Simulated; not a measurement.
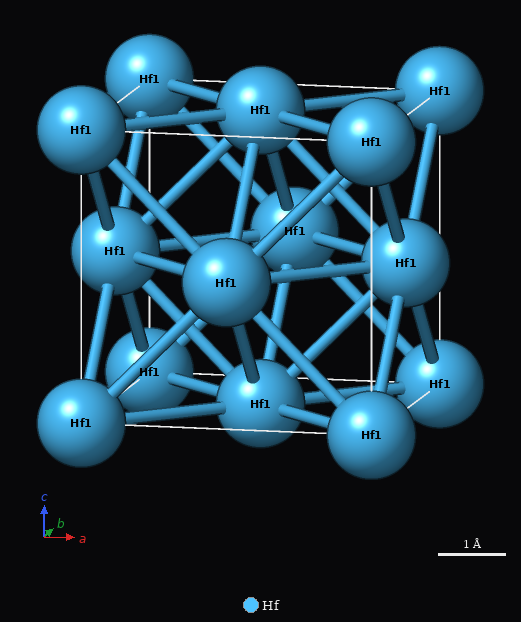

Fig. 1: The structure as given in the input (ball-and-stick view of the cell 4 times as large as that of the calculation, set on its symmetry axes, seen slightly off an axis; atoms are numbered from 1 in the order of the input). Near neighbours in the crystal (not all of them lie inside the picture): Hf has 12 Hf at 3.17 Å.

**What a change does: single-point calculation on Hf**

System: Hf (Fm-3m, 1 atom in the cell).
Method of run A: DFT, r2SCAN, plane waves (500 eV) with PAW, scalar-relativistic, no spin polarisation.

The geometry comes from this level: r2SCAN. Text and figures count atoms from 1; the logs count them from 0 in places.

## The input, run A
```yaml
crystal:
  lattice:
    - [0.0, 2.2394800187, 2.2394800187]
    - [2.2394800187, 0.0, 2.2394800187]
    - [2.2394800187, 2.2394800187, 0.0]
  atoms:
    - { symbol: Hf, position: [0.0, 0.0, 0.0] }
hamiltonian:
  xc: r2scan
  pseudopotentials:
    kind: paw
    paw:
      Hf: "pseudopotentials/Hf.paw"
basis:
  ecutwfc: 500
  fft_grid_basis: typed
kpoints:
  mp_grid: { grid: [6, 6, 6], shift: [0, 0, 0] }
magnetization:
  spin_polarized: false
scf:
  occupations: { method: fermi_dirac, width: 0.1 }
output:
  write_density: true
  write_potential: true
  elf: true
  volumetric_format: npy
```

Command:
```bash
dft run input.yaml --threads 4 --pin off --max-ram 8192MiB --backend cpu --events-out ev --progress --plain --runs-dir out
```

Hardware: 4 threads of Arm Neoverse V1, 24 GiB of memory available, shared host.

## Output, shortened to warnings, some set-up lines, iterations and results (run A)
```
Basis set: ecut = 500 eV, 537 PW (Γ), exchange–correlation on 96×96×96 points (64 copies of the dense FFT grid, shifted against one another)
Symmetry: 48 space group operations
k-points: 16 of 216
Initial density: superposition of atomic densities (neutral atoms: chi_scale 0, normalization atom), corrected by the library's trained network
[...]
SCF iter   1: F=—  HF=-15733.000909 eV  |F-HF|=—  |Δ(HF+E_count)|=         —  Δρ=8.58e-3  dr2=8.86e-3  dr2_τ=1.71e-2  ethr=1.77e-3  ⟨swp⟩=4.1  Hψ=1122  notcnv=0
SCF iter   2: F=—  HF=-15733.005471 eV  |F-HF|=—  |Δ(HF+E_count)|=   4.56e-3  Δρ=3.40e-3  dr2=1.77e-3  dr2_τ=8.21e-4  ethr=3.41e-5  ⟨swp⟩=2.3  Hψ=693  notcnv=0
SCF iter   3: F=—  HF=-15733.005406 eV  |F-HF|=—  |Δ(HF+E_count)|=   6.52e-5  Δρ=2.34e-3  dr2=6.60e-4  dr2_τ=1.05e-4  ethr=6.79e-6  ⟨swp⟩=2.0  Hψ=450  notcnv=0
SCF iter   4: F=—  HF=-15733.005785 eV  |F-HF|=—  |Δ(HF+E_count)|=   3.79e-4  Δρ=1.01e-4  dr2=9.26e-7  dr2_τ=1.71e-6  ethr=2.54e-6  ⟨swp⟩=2.0  Hψ=462  notcnv=0
SCF iter   5: F=—  HF=-15733.005788 eV  |F-HF|=—  |Δ(HF+E_count)|=   2.90e-6  Δρ=2.65e-5  dr2=6.27e-8  dr2_τ=4.39e-8  ethr=3.56e-9  ⟨swp⟩=2.0  Hψ=485  notcnv=0
SCF iter   6: F=-15733.005788 eV  HF=-15733.005788 eV  |F-HF|=7.23e-9  |Δ(HF+E_count)|=   6.24e-8  Δρ=8.94e-6  dr2=4.51e-9  dr2_τ=2.55e-9  ethr=2.41e-10  ⟨swp⟩=1.4  Hψ=878  …
SCF 1 converged in 6 iterations: F = -15733.005788 eV  dr2 = 4.51e-9
SCF converged after 6 iterations
Free energy (F): -15733.005788 eV
Harris-Foulkes:  -15733.005788 eV  (|F-HF|=7.23e-9)
Internal energy: -15732.952974 eV  (E = F + TS)
E sigma→0 (E₀):  -15732.979381 eV
Entropy (-TS):   -0.052815 eV (-52.815 meV/atom)
Fermi energy:    19.520855 eV
--- Per-component energies (eV) ---
  E_band       = 17.983307
  E_kinetic    = 424.364016
  E_local      = -5083.022539  (includes V_loc(G=0)·N_el)
  E_nonlocal   = -1248.779800
  E_hartree    = 2391.718607
  E_xc         = -283.239999
  E_vxc        = -293.184179  (∫ρ·V_xc dr)
  E_paw        = -6952.155728  (= ΣΔE_a)
  E_vpaw       = 1420.663999  (= ΣTr[D̂ρ^β])
  E_aug_tail   = -0.000001  (compensation charges beyond the density's cutoff)
  E_vtau       = 14.502771  (kinetic-family band-sum trace: ∫τ·v_τ [+ j·A + Jᵃ·Aᵃ] dr)
  E_ewald      = -4982.159051
  E_core_change = 0.321522  (= ΣΔE_core)
  E_smearing   = -0.052815  (= −TS)
  E_closure    = -0.000000  (closes the sum)
  Σ components = -15733.005788   (vs F -15733.005788, Δ=0.00e0)
```

The input of run B differs as follows (lines with − go, lines with + come):
```diff
-  xc: r2scan
+  xc: r2scan0
-output:
-  write_density: true
-  write_potential: true
-  elf: true
-  volumetric_format: npy
```

How does run B compare with run A?

The total energies belong to different methods, so their difference says nothing on which is more stable or more accurate. The functional changes from r2SCAN to r2scan0. The SCF takes 30 iterations against 6.

## Output, shortened to warnings, some set-up lines, iterations and results (run B)
```
Basis set: ecut = 500 eV, 537 PW (Γ), exchange–correlation on 96×96×96 points (64 copies of the dense FFT grid, shifted against one another)
Symmetry: 48 space group operations
k-points: 16 of 216
Initial density: superposition of atomic densities (neutral atoms: chi_scale 0, normalization atom), corrected by the library's trained network
[...]
SCF iter   1: F=—  HF=-15733.006486 eV  |F-HF|=—  |Δ(HF+E_count)|=         —  Δρ=9.17e-3  dr2=1.02e-2  dr2_τ=1.72e-2  ethr=1.77e-3  ⟨swp⟩=5.1  Hψ=966  notcnv=0
SCF iter   2: F=—  HF=-15733.008636 eV  |F-HF|=—  |Δ(HF+E_count)|=   2.15e-3  Δρ=3.29e-3  dr2=1.83e-3  dr2_τ=9.28e-4  ethr=3.93e-5  ⟨swp⟩=4.1  Hψ=885  notcnv=0
SCF iter   3: F=—  HF=-15733.008085 eV  |F-HF|=—  |Δ(HF+E_count)|=   5.51e-4  Δρ=2.38e-3  dr2=6.96e-4  dr2_τ=1.03e-4  ethr=7.05e-6  ⟨swp⟩=4.0  Hψ=775  notcnv=0
SCF iter   4: F=—  HF=-15733.008449 eV  |F-HF|=—  |Δ(HF+E_count)|=   3.63e-4  Δρ=1.20e-4  dr2=1.03e-6  dr2_τ=1.38e-6  ethr=3.13e-9  ⟨swp⟩=4.6  Hψ=1475  notcnv=0
SCF iter   5: F=—  HF=-15733.008450 eV  |F-HF|=—  |Δ(HF+E_count)|=   1.26e-6  Δρ=3.10e-5  dr2=6.03e-8  dr2_τ=3.99e-8  ethr=3.13e-9  ⟨swp⟩=3.2  Hψ=590  notcnv=0
[... 26 lines ...]
SCF iter   3: F=-15728.483541 eV  HF=-15728.483541 eV  |F-HF|=1.02e-10  |Δ(HF+E_count)|=   5.79e-7  Δρ=5.99e-6  dr2=5.42e-8  dr2_τ=3.97e-10  ethr=3.83e-11  ⟨swp⟩=3.8  Hψ=708  …
SCF 5 converged in 3 iterations: F = -15728.483541 eV  dr2 = 5.42e-8
SCF iter   1: F=—  HF=-15728.483541 eV  |F-HF|=—  |Δ(HF+E_count)|=         —  Δρ=6.80e-6  dr2=2.16e-8  dr2_τ=4.43e-10  ethr=3.03e-9  ⟨swp⟩=2.2  Hψ=548  notcnv=0
SCF iter   2: F=-15728.483541 eV  HF=-15728.483541 eV  |F-HF|=6.18e-11  |Δ(HF+E_count)|=  3.82e-11  Δρ=2.61e-6  dr2=1.75e-8  dr2_τ=9.33e-11  ethr=1.81e-11  ⟨swp⟩=2.7  Hψ=493  …
SCF 6 converged in 2 iterations: F = -15728.483541 eV  dr2 = 1.75e-8
hybrid outer 5: dexx = +2.701e-8 eV, tail = 7.59e-8 eV, Δε = 7.41e-4 eV (about 1.54e-3 eV left of the loop's levels)
hybrid SCF converged: 5 outer / 23 inner (+7 warm-up), last move |dexx| = 2.70e-8 eV, tail = 7.59e-8 eV
Stability not checked: this state was not tested for a lower state beside it, because the functional holds exact exchange (a hybrid, or Hartree-Fock), whose exchange loop this test does not read (fock_operator; see scf.lower_state_search)
Free energy (F): -15728.483541 eV
Frozen-core exchange: fock
Harris-Foulkes:  -15728.483541 eV  (|F-HF|=6.18e-11)
Internal energy: -15728.462441 eV  (E = F + TS)
E sigma→0 (E₀):  -15728.472991 eV
Entropy (-TS):   -0.021100 eV (-21.100 meV/atom)
Fermi energy:    19.518282 eV
--- Per-component energies (eV) ---
  E_band       = -59.042225
  E_kinetic    = 420.034259
  E_local      = -5073.219601  (includes V_loc(G=0)·N_el)
  E_nonlocal   = -1261.948534
  E_hartree    = 2385.164450
  E_xc         = -217.529135
  E_vxc        = -222.516019  (∫ρ·V_xc dr)
  E_exx        = -125.343907  (= α·E_x^exact, valence–valence)
  E_paw        = -6874.909181  (= ΣΔE_a)
  E_vpaw       = 1549.137267  (= ΣTr[D̂ρ^β])
  E_aug_tail   = -0.000001  (compensation charges beyond the density's cutoff)
  E_vtau       = 9.828818  (kinetic-family band-sum trace: ∫τ·v_τ [+ j·A + Jᵃ·Aᵃ] dr)
  E_ewald      = -4982.159051
  E_core_change = 1.448261  (= ΣΔE_core)
  E_smearing   = -0.021100  (= −TS)
  E_closure    = 0.000000  (closes the sum)
  Σ components = -15728.483541   (vs F -15728.483541, Δ=0.00e0)
  guard bands above this table: 2 of the run's 17 bands. The solve was not asked for them (output.publish_guard_bands: true or output.eigenvalues: true publishes all)
```

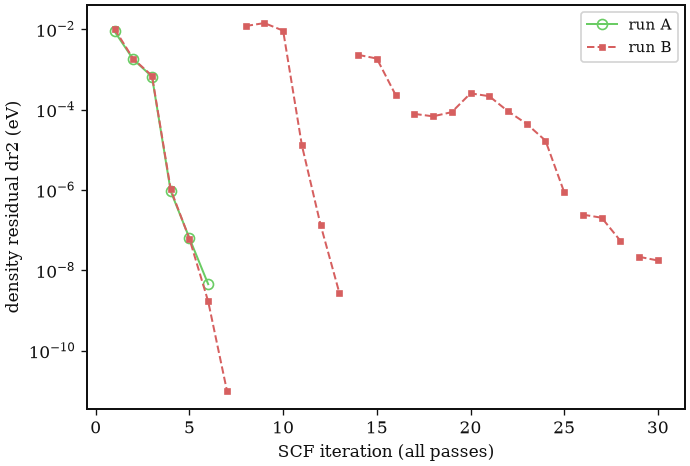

Fig. 2: Convergence of the two runs: density residual dr2 against the SCF iteration. A break in a curve parts two SCF passes. Run A takes 6 iterations in all, and run B takes 30.

## The two runs side by side

| quantity | run A | run B |
| --- | --- | --- |
| outcome | converged | converged |
| free energy per atom (eV) | −15733.0058 | −15728.4835 |
| energy per atom, smearing taken to zero (eV) | −15732.9794 | −15728.4730 |
| SCF iterations | 6 | 30 |
| irreducible k-points | 16 | 16 |
| plane waves at Γ | 537 | 537 |
| wall time (shared host) | 0.61 s | 7.2 s |

For both runs: Spin–orbit coupling is left out, which matters for Hf.
